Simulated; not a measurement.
# Geometry relaxation, with input and output: WO2 (part 1 of 2)

- system: WO2 (P4₂/mnm, 6 atoms in the cell)
- method: DFT PBE, scalar-relativistic, plane waves, PAW, spin-polarised

The structure was built on a prototype by a generator; it need not be a known phase. Figures and captions count atoms from 1; the log counts them from 0 in places.

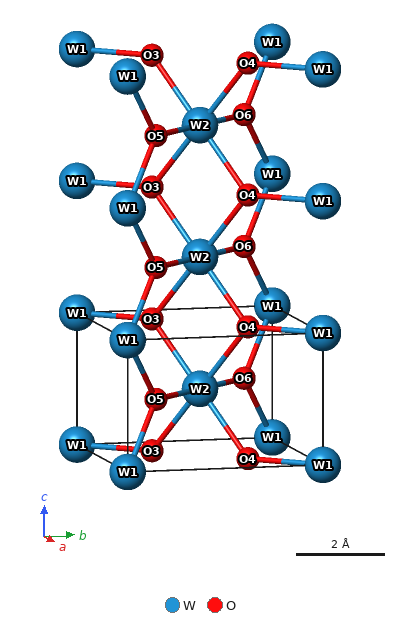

*The input geometry (ball-and-stick view of the cell of the calculation, repeated 1 × 1 × 3, seen slightly off an axis; atoms are numbered from 1 in the order of the input).*

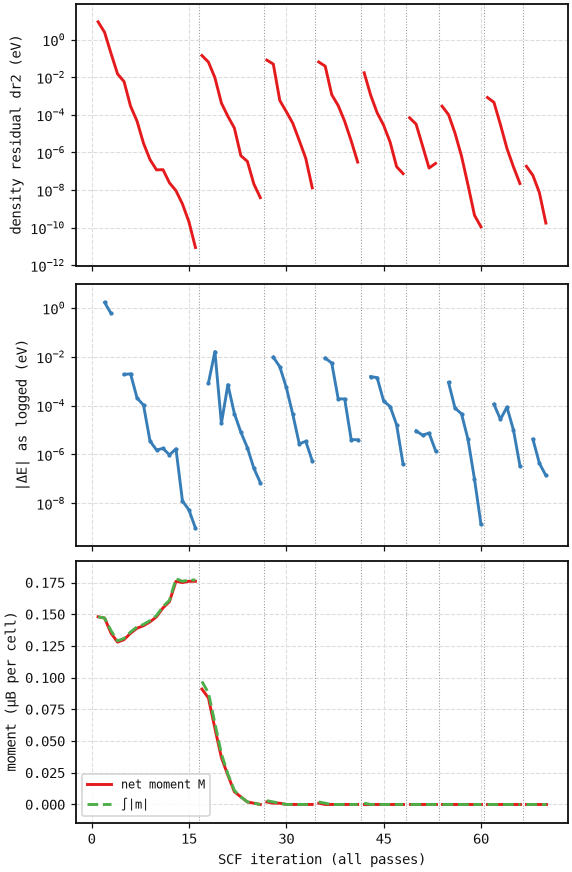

*Convergence of the self-consistent field: density residual dr2, size of the energy change and magnetic moment against the SCF iteration. The dotted lines part the SCF passes of the relaxation: geometry steps, rejected trials and re-solves on a re-selected basis.*

The 9 passes take 4 to 16 iterations each, 70 in all. The net moment goes from 0.1 to 0.0 μB per cell, and ∫|m| falls to zero.

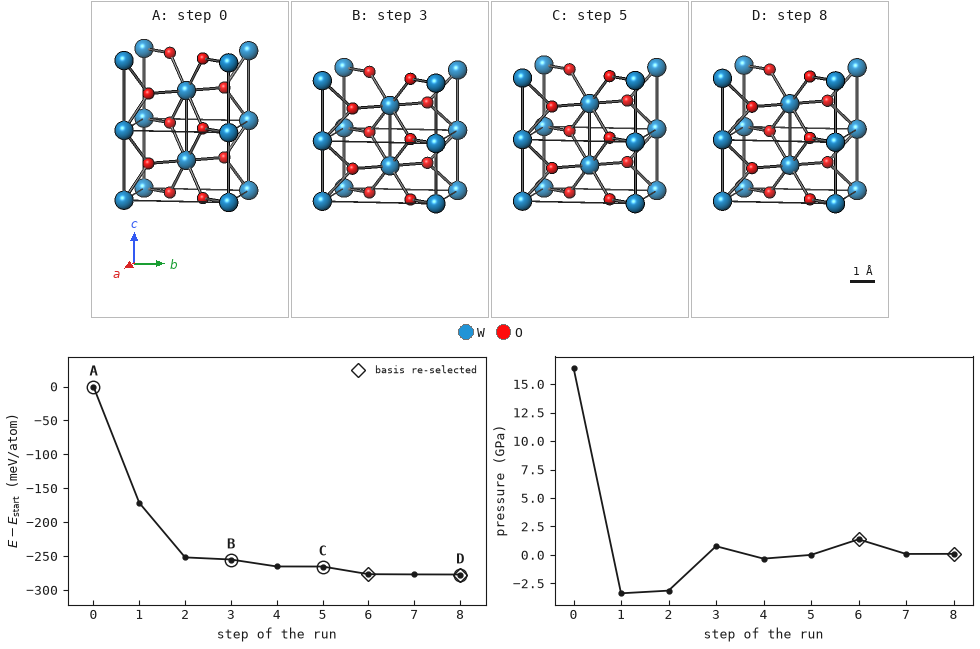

*Frames of the relaxation (ball-and-stick view of the cell of the calculation, repeated 1 × 1 × 2, seen slightly off an axis) above the curves, on which the letters mark them (the first geometry is step 0 here and step 1 in the log).*

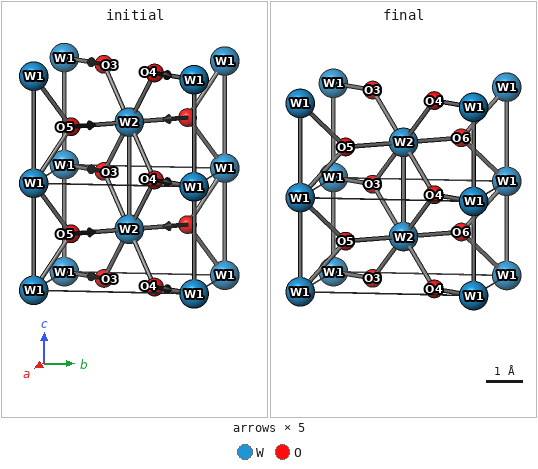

*Before (left) and after (right) the relaxation, at one scale (ball-and-stick view of the cell of the calculation, repeated 1 × 1 × 2, seen slightly off an axis). The black arrows give the displacements (without the part carried along by the change of the cell), magnified 5 times.*

Over 6 geometry steps the energy falls by 277 meV per atom. The largest force component goes from 1.3 to 0.0029 eV/Å. Pressure: 16.43 GPa at the start and 0.10 GPa at the end. 1 further SCF at an unchanged geometry re-selected the plane-wave basis for the new cell. The largest moves relative to the cell, 0.18 Å, are those of O3, O4, O5 and O6. W stays in place. Cell: a = b 4.630 → 5.003 Å (+8.1 %), c 3.055 → 2.688 Å (−12.0 %). Volume +2.7 %. Distances before and after: W1–W1 3.055 → 2.688 Å, W1–O5 1.991 → 2.056 Å, W1–O3 1.997 → 1.982 Å. Among the angles that change: W2–O3–W2 100.2° → 81.6°, W1–O3–W2 129.9° → 139.2°. The space group stays P4_2/mnm (No. 136). The energy change given includes the shifts at the re-selections in mid-walk, which come without any move. A last SCF at the same geometry on a re-selected plane-wave basis shifts the energy by −0.2 meV per atom. (Atoms are counted from 1 in the order of the input.)

The input that produced these results follows, with the program's output.

Input:
```yaml
crystal:
  lattice:
    - [4.6295, 0.0, 0.0]
    - [0.0, 4.6295, 0.0]
    - [0.0, 0.0, 3.05547]
  atoms:
    - { symbol: W, position: [0.0, 0.0, 0.0], spin: 0.08 }
    - { symbol: W, position: [0.5, 0.5, 0.5], spin: 0.08 }
    - { symbol: O, position: [0.305, 0.305, 0.0] }
    - { symbol: O, position: [0.695, 0.695, 0.0] }
    - { symbol: O, position: [0.805, 0.195, 0.5] }
    - { symbol: O, position: [0.195, 0.805, 0.5] }
basis:
  ecutwfc: 420
kpoints:
  mp_grid: { grid: [4, 4, 6] }
hamiltonian:
  xc: pbe
scf:
  occupations: { method: gaussian, width: 0.1 }
output:
  forces: true
  stress: true
  eigenvalues: true
  populations: true
magnetization:
  spin_polarized: true
relax:
  adjacent_minimum: "off"
  f_tol: 0.05
  max_steps: 80
  cell: { stress_tol: 0.5 }
```

Command:
```bash
dft run input.yaml --threads 1 --pin off --max-ram 2560MiB --backend cpu --events-out ev --progress --plain --runs-dir out
```

What the program printed:
```
Engine: dft, x86_64-unknown-linux-gnu
Pseudopotentials: kind: paw
Pseudopotential: W, paw, valence charge 14, recommended cutoff 420 eV (normal), W.paw
Pseudopotential: O, paw, valence charge 6, recommended cutoff 420 eV (normal), O.paw
Functional definition: PBE
  parameter kappa = 0.804
  parameter beta = 0.06672455060314922
  exchange = pbe_x(kappa = kappa, mu = beta*pi^2/3)
  correlation = pbe_c(beta = beta)
Crystal: 6 atoms, lattice volume = 65.486 Å³
Basis set: ecut = 420 eV, 1259 PW (Γ), exchange–correlation on 64×64×48 points (8 copies of the dense FFT grid, shifted against one another)
Bands: 33, of which v1, the nominal top of the filled ones, is band 26 counted from 1 (25 counted from 0)
Symmetry: 16 space group operations
Space group: P42/mnm (ITA 136), of the structure as read, at distance tolerance 4.0e-5 Å
Magnetic group: BNS 136.495 (UNI 1155), of the structure as read, at distance tolerance 4.0e-5 Å
k-points: 24 of 96
Non-local potential: W, projectors of the file, l = 0: 3, l = 1: 2, l = 2: 2, l = 3: 1
Non-local potential: O, projectors of the file, l = 0: 2, l = 1: 2, l = 2: 1
PAW form: soft (Blöchl's): semilocal exchange-correlation on the pseudo side does not see the compensation charge
PAW one-centre angular grid: W, 590 points (default); XC on 64 Gauss nodes
PAW one-centre angular grid: O, 110 points (default); XC on 64 Gauss nodes
Initial density: superposition of atomic densities (chi_scale 0.1, normalization cell, long waves kept (reshape's long-wave potential 0.00 eV rms))
Starting moments: Σ|m| = 0.16 μB on 2 of 6 sites
Initial wavefunctions: pseudopotential atomic-orbital guess
Functional: x = pbe(κ = 0.804, μ = 0.2195149727645171), c = pbe(β = 0.06672455060314922)
SCF iter   1: F=—  HF=-23041.252631 eV  |F-HF|=—  |Δ(HF+E_count)|=         —  Δρ=5.84e-2 (↑5.84e-2 ↓5.84e-2)  dr2=8.85e0  dr2_m=5.86e-4  M=0.148 μB ∫|m|=0.148 μB  β_m=0.30  ethr=3.10e-3  ⟨swp⟩=5.7  Hψ=6642  notcnv=0
Mixer restart at iter 1: flushing history
preconditioner: auto → Kerker (q_TF=auto, 2.625 Å⁻¹)  [metal: Δε(μ)=0.011 eV  Ē_g=12.821 eV  σ=0.100 eV  W_gap=0.06  n_scr=18 (ndim 8)  ℏωp=27.5 eV  f_vac=0.000  D(μ)=5.81/eV (n_scr^D=66)]
spin=Collinear: Kerker preconditioning applied to the charge; magnetization (m = ρ↑ − ρ↓) channel mixes plain (no charge-response kernel on spin).
SCF iter   2: F=—  HF=-23039.561975 eV  |F-HF|=—  |Δ(HF+E_count)|=    1.69e0  Δρ=3.07e-2 (↑3.07e-2 ↓3.07e-2)  dr2=2.43e0  dr2_m=3.01e-4  M=0.147 μB ∫|m|=0.147 μB  β_m=0.45  ethr=3.10e-3  ⟨swp⟩=2.0  Hψ=2951  notcnv=0  defer=69
SCF iter   3: F=—  HF=-23038.967561 eV  |F-HF|=—  |Δ(HF+E_count)|=   5.94e-1  Δρ=1.29e-2 (↑1.29e-2 ↓1.29e-2)  dr2=1.81e-1  dr2_m=6.12e-5  M=0.135 μB ∫|m|=0.137 μB  β_m=0.72  ethr=3.10e-3  ⟨swp⟩=2.2  Hψ=2764  notcnv=0  defer=73
SCF iter   4: F=—  HF=-23039.063897 eV  |F-HF|=—  |Δ(HF+E_count)|=         —  Δρ=1.92e-3 (↑1.92e-3 ↓1.91e-3)  dr2=1.50e-2  dr2_m=8.38e-6  M=0.128 μB ∫|m|=0.129 μB  β_m=0.72  ethr=3.49e-4  ⟨swp⟩=2.1  Hψ=2229  notcnv=0  defer=79
Mixer restart at iter 4: flushing history
SCF iter   5: F=—  HF=-23039.065785 eV  |F-HF|=—  |Δ(HF+E_count)|=   1.89e-3  Δρ=1.19e-3 (↑1.19e-3 ↓1.16e-3)  dr2=5.83e-3  dr2_m=3.24e-6  M=0.130 μB ∫|m|=0.131 μB  β_m=0.77  ethr=2.88e-5  ⟨swp⟩=1.0  Hψ=1586  notcnv=0  defer=79
SCF iter   6: F=—  HF=-23039.067788 eV  |F-HF|=—  |Δ(HF+E_count)|=   2.00e-3  Δρ=2.88e-4 (↑2.80e-4 ↓2.88e-4)  dr2=2.89e-4  dr2_m=2.04e-6  M=0.135 μB ∫|m|=0.136 μB  β_m=0.93  ethr=1.12e-5  ⟨swp⟩=2.0  Hψ=2201  notcnv=0  defer=80
SCF iter   7: F=—  HF=-23039.067993 eV  |F-HF|=—  |Δ(HF+E_count)|=   2.06e-4  Δρ=1.55e-4 (↑1.55e-4 ↓1.44e-4)  dr2=4.65e-5  dr2_m=7.45e-7  M=0.139 μB ∫|m|=0.140 μB  β_m=0.87  ethr=5.57e-7  ⟨swp⟩=2.0  Hψ=2444  notcnv=0  defer=80
SCF iter   8: F=—  HF=-23039.067889 eV  |F-HF|=—  |Δ(HF+E_count)|=   1.04e-4  Δρ=5.95e-5 (↑5.95e-5 ↓5.30e-5)  dr2=3.06e-6  dr2_m=9.11e-7  M=0.141 μB ∫|m|=0.142 μB  β_m=0.94  ethr=8.95e-8  ⟨swp⟩=2.0  Hψ=2334  notcnv=0  defer=80
SCF iter   9: F=—  HF=-23039.067893 eV  |F-HF|=—  |Δ(HF+E_count)|=   3.54e-6  Δρ=4.54e-5 (↑4.54e-5 ↓3.96e-5)  dr2=4.19e-7  dr2_m=9.77e-7  M=0.144 μB ∫|m|=0.145 μB  β_m=0.97  ethr=5.89e-9  ⟨swp⟩=2.2  Hψ=2549  notcnv=0  defer=80
SCF iter  10: F=—  HF=-23039.067894 eV  |F-HF|=—  |Δ(HF+E_count)|=   1.52e-6  Δρ=3.89e-5 (↑3.89e-5 ↓3.73e-5)  dr2=1.19e-7  dr2_m=8.32e-7  M=0.148 μB ∫|m|=0.149 μB  β_m=0.98  ethr=8.06e-10  ⟨swp⟩=2.1  Hψ=2867  notcnv=0  defer=80
SCF iter  11: F=—  HF=-23039.067896 eV  |F-HF|=—  |Δ(HF+E_count)|=   1.76e-6  Δρ=3.44e-5 (↑3.44e-5 ↓2.78e-5)  dr2=1.22e-7  dr2_m=5.57e-7  M=0.155 μB ∫|m|=0.156 μB  β_m=0.20  ethr=2.29e-10  ⟨swp⟩=3.1  Hψ=3588  notcnv=0  defer=80
SCF iter  12: F=—  HF=-23039.067897 eV  |F-HF|=—  |Δ(HF+E_count)|=   9.56e-7  Δρ=2.45e-5 (↑2.45e-5 ↓2.43e-5)  dr2=2.42e-8  dr2_m=3.47e-7  M=0.160 μB ∫|m|=0.161 μB  β_m=0.84  ethr=2.29e-10  ⟨swp⟩=3.0  Hψ=3413  notcnv=0  defer=80
SCF iter  13: F=—  HF=-23039.067899 eV  |F-HF|=—  |Δ(HF+E_count)|=   1.69e-6  Δρ=3.73e-6 (↑3.17e-6 ↓3.73e-6)  dr2=9.32e-9  dr2_m=2.68e-9  M=0.176 μB ∫|m|=0.178 μB  β_m=0.87  ethr=4.66e-11  ⟨swp⟩=4.0  Hψ=4819  notcnv=0  defer=80
SCF iter  14: F=—  HF=-23039.067899 eV  |F-HF|=—  |Δ(HF+E_count)|=   1.23e-8  Δρ=1.90e-6 (↑1.90e-6 ↓1.57e-6)  dr2=1.82e-9  dr2_m=1.08e-9  M=0.175 μB ∫|m|=0.176 μB  β_m=0.93  ethr=1.79e-11  ⟨swp⟩=3.1  Hψ=3496  notcnv=0  defer=80
SCF iter  15: F=—  HF=-23039.067899 eV  |F-HF|=—  |Δ(HF+E_count)|=   5.32e-9  Δρ=9.45e-7 (↑7.52e-7 ↓9.45e-7)  dr2=2.05e-10  dr2_m=3.73e-10  M=0.176 μB ∫|m|=0.177 μB  β_m=0.97  ethr=3.50e-12  ⟨swp⟩=3.1  Hψ=4037  notcnv=0  defer=80
SCF iter  16: F=-23039.067899 eV  HF=-23039.067899 eV  |F-HF|=1.09e-11  |Δ(HF+E_count)|=  9.57e-10  Δρ=1.30e-7 (↑1.15e-7 ↓1.30e-7)  dr2=8.87e-12  dr2_m=5.42e-12  M=0.176 μB ∫|m|=0.177 μB  ethr=1.00e-12  ⟨swp⟩=6.1  Hψ=6523  notcnv=0
SCF 1 converged in 16 iterations: F = -23039.067899 eV  dr2 = 8.87e-12
  greatest PAW one-centre occupation: 1.000 electrons in one spin orbital (limit 2), on the W atom at site 1 (counted from 0), in its partial waves of l = 0
relax step   1: F+E_penalty+E_count = -23039.06789875 eV  Δ(F+E_penalty+E_count) = +0.000e0 eV  max|allowed force component| = 1.312e0 eV/Å  Δτ_max = 0.0000 Å  P = +16.434 GPa  Ω = 65.486 Å³  (16 SCF iters, dr2 threshold 1.00e-7 eV, accepted)
Crystal: 6 atoms, lattice volume = 68.981 Å³
Basis set: ecut = 420 eV, 1365 PW (Γ), exchange–correlation on 64×64×48 points (8 copies of the dense FFT grid, shifted against one another)
Initial density: handed on by an earlier stage of this run
Starting moments: Σ|m| = 0.16 μB on 2 of 6 sites; this step starts from the density that it was given
Initial wavefunctions: those handed on with the density
iter 1 solved again at ethr=2.77e-4 eV; its pass at ethr=3.10e-3 eV (dr2=1.44e-1 eV) is discarded
SCF iter   1: F=—  HF=-23040.080071 eV  |F-HF|=—  |Δ(HF+E_count)|=         —  Δρ=9.81e-3 (↑9.78e-3 ↓9.81e-3)  dr2=1.43e-1  dr2_m=1.21e-3  M=0.091 μB ∫|m|=0.097 μB  β_m=0.30  ethr=2.77e-4  ⟨swp⟩=1.0  Hψ=9771  notcnv=0
preconditioner: auto → Kerker (q_TF=auto, 2.603 Å⁻¹)  [metal: Δε(μ)=0.032 eV  Ē_g=11.441 eV  σ=0.100 eV  W_gap=0.18  n_scr=22 (ndim 8)  ℏωp=26.8 eV  f_vac=0.051  D(μ)=2.89/eV (n_scr^D=22)]
spin=Collinear: Kerker preconditioning applied to the charge; magnetization (m = ρ↑ − ρ↓) channel mixes plain (no charge-response kernel on spin).
SCF iter   2: F=—  HF=-23040.079233 eV  |F-HF|=—  |Δ(HF+E_count)|=   8.37e-4  Δρ=6.74e-3 (↑6.74e-3 ↓6.59e-3)  dr2=6.41e-2  dr2_m=7.59e-4  M=0.084 μB ∫|m|=0.088 μB  β_m=0.55  ethr=2.76e-4  ⟨swp⟩=1.0  Hψ=1584  notcnv=0
SCF iter   3: F=—  HF=-23040.095497 eV  |F-HF|=—  |Δ(HF+E_count)|=   1.63e-2  Δρ=2.41e-3 (↑2.41e-3 ↓2.25e-3)  dr2=9.47e-3  dr2_m=1.95e-4  M=0.060 μB ∫|m|=0.064 μB  β_m=0.69  ethr=1.23e-4  ⟨swp⟩=2.0  Hψ=2564  notcnv=0
SCF iter   4: F=—  HF=-23040.095515 eV  |F-HF|=—  |Δ(HF+E_count)|=   1.87e-5  Δρ=5.24e-4 (↑5.24e-4 ↓4.58e-4)  dr2=4.27e-4  dr2_m=4.13e-5  M=0.037 μB ∫|m|=0.040 μB  β_m=0.84  ethr=1.82e-5  ⟨swp⟩=2.6  Hψ=2638  notcnv=0
SCF iter   5: F=—  HF=-23040.096237 eV  |F-HF|=—  |Δ(HF+E_count)|=   7.21e-4  Δρ=2.56e-4 (↑2.56e-4 ↓2.06e-4)  dr2=8.40e-5  dr2_m=1.83e-5  M=0.023 μB ∫|m|=0.024 μB  β_m=0.92  ethr=8.21e-7  ⟨swp⟩=2.4  Hψ=2580  notcnv=0
SCF iter   6: F=—  HF=-23040.096284 eV  |F-HF|=—  |Δ(HF+E_count)|=   4.71e-5  Δρ=1.27e-4 (↑1.07e-4 ↓1.27e-4)  dr2=1.99e-5  dr2_m=3.29e-6  M=0.010 μB ∫|m|=0.011 μB  β_m=0.96  ethr=1.62e-7  ⟨swp⟩=2.0  Hψ=2711  notcnv=0
SCF iter   7: F=—  HF=-23040.096292 eV  |F-HF|=—  |Δ(HF+E_count)|=   8.14e-6  Δρ=5.14e-5 (↑4.38e-5 ↓5.14e-5)  dr2=6.73e-7  dr2_m=1.25e-6  M=0.006 μB ∫|m|=0.006 μB  β_m=0.98  ethr=3.83e-8  ⟨swp⟩=2.1  Hψ=2530  notcnv=0
iter 8 did not close the SCF: its close was put off for a magnetic moment that had not settled (scf_convergence_deferred on its scf_iter line)
SCF iter   8: F=-23040.096294 eV  HF=-23040.096294 eV  |F-HF|=7.61e-8  |Δ(HF+E_count)|=   1.90e-6  Δρ=1.49e-5 (↑1.49e-5 ↓1.31e-5)  dr2=3.37e-7  dr2_m=5.74e-8  M=0.002 μB ∫|m|=0.002 μB  β_m=0.99  ethr=1.15e-9  ⟨swp⟩=4.2  Hψ=7102  notcnv=0
iter 9 did not close the SCF: its close was put off for a magnetic moment that had not settled (scf_convergence_deferred on its scf_iter line)
SCF iter   9: F=-23040.096294 eV  HF=-23040.096294 eV  |F-HF|=2.34e-8  |Δ(HF+E_count)|=   2.72e-7  Δρ=5.03e-6 (↑5.03e-6 ↓4.42e-6)  dr2=2.12e-8  dr2_m=1.09e-8  M=0.001 μB ∫|m|=0.001 μB  β_m=1.00  ethr=6.47e-10  ⟨swp⟩=2.2  Hψ=5751  notcnv=0
SCF iter  10: F=-23040.096294 eV  HF=-23040.096294 eV  |F-HF|=2.56e-9  |Δ(HF+E_count)|=   6.94e-8  Δρ=1.09e-6 (↑1.06e-6 ↓1.09e-6)  dr2=3.97e-9  dr2_m=7.55e-12  M=0.000 μB ∫|m|=0.000 μB  ethr=4.07e-11  ⟨swp⟩=1.9  Hψ=5090  notcnv=0
WARN: the starting moments were not kept: the SCF closed with an absolute magnetisation of 2.2e-5 μB, where they sum to 0.16 μB in size (2 sites). That is at most 0.1 of that sum. Measured as dr2_m measures the in/out step, that magnetisation stands 9.4e-11 eV from none, at or under the dr2_threshold of 6.0e-7 eV: it is no larger than a step whose dr2_m would equal this threshold. The system may hold no moment; this SCF shows only that its start led to no more than that. This SCF took its magnetisation from the state that an earlier stage of the run handed on, and the starting moments (crystal.atoms[].spin, magnetization.per_species, magnetization.initial_magnetization, or on a non-collinear deck that types none of these the spinor_matrix: blocks that start its atoms; where the total moment is fixed, keep their sum and leave initial_magnetization as it is) reach it only through that state. Under a hybrid functional, moments that its semilocal warm-up loses can be held through it (magnetization.spin_locking: {lock_spins: true, release_at_the_exchange_loop: true}, refused in a deck that types no crystal.atoms[].spin or magnetization.per_species, and beside md: or magnetic_configurations:, beside output.atomic_orbital_hamiltonian at one k-point under exchange of full range, and beside output.current_voltage). To try another start, change the starting moments or, where the run itself opened from a saved state (the deck's checkpoint.read, a session's seed or a resume), run it without that state.
SCF 2 converged in 10 iterations: F = -23040.096294 eV  dr2 = 3.97e-9
[... from here on the iterations of each SCF are left out, up to the last one ...]
relax step   2: F+E_penalty+E_count = -23040.09629403 eV  Δ(F+E_penalty+E_count) = -1.028e0 eV  max|allowed force component| = 6.756e-1 eV/Å  Δτ_max = 0.0832 Å  P = -3.365 GPa  Ω = 68.981 Å³  energy of the carried Pulay correction = -1.522e-2 eV  (10 SCF iters, dr2 threshold 6.00e-7 eV, accepted)
Crystal: 6 atoms, lattice volume = 68.053 Å³
Basis set: ecut = 420 eV, 1357 PW (Γ), exchange–correlation on 64×64×48 points (8 copies of the dense FFT grid, shifted against one another)
preconditioner: auto → Kerker (q_TF=auto, 2.609 Å⁻¹)  [metal: Δε(μ)=0.080 eV  Ē_g=11.565 eV  σ=0.100 eV  W_gap=0.41  n_scr=22 (ndim 8)  ℏωp=27.0 eV  f_vac=0.050  D(μ)=2.98/eV (n_scr^D=22)]
spin=Collinear: Kerker preconditioning applied to the charge; magnetization (m = ρ↑ − ρ↓) channel mixes plain (no charge-response kernel on spin).
the search or the solves at the SCF's close seem to have found levels that the self-consistency loop had missed (the run counts 2). By its estimate they hold under 1e-12 electrons; where the run keeps them, the occupations were computed again with them
the starting moments were not kept: the SCF closed with an absolute magnetisation of 2.0e-6 μB, where they sum to 0.16 μB in size (2 sites). That is at most 0.1 of that sum. Measured as dr2_m measures the in/out step, that magnetisation stands 5.1e-13 eV from none, at or under the dr2_threshold of 6.0e-7 eV: it is no larger than a step whose dr2_m would equal this threshold.
SCF 3 converged in 8 iterations: F = -23040.578704 eV  dr2 = 1.33e-8
relax step   3: F+E_penalty+E_count = -23040.57870432 eV  Δ(F+E_penalty+E_count) = -4.824e-1 eV  max|allowed force component| = 1.013e-1 eV/Å  Δτ_max = 0.0609 Å  P = -3.130 GPa  Ω = 68.053 Å³  energy of the carried Pulay correction = -1.126e-2 eV  (8 SCF iters, dr2 threshold 6.00e-7 eV, accepted)
```

Cost: a run of the PBE cell relaxation behind this (6 atoms in its input) took 49 s on one thread of Intel Xeon Platinum 8488C (Sapphire Rapids), with a peak memory of 0.47 GiB. The host was shared with other jobs. The program was a development build.
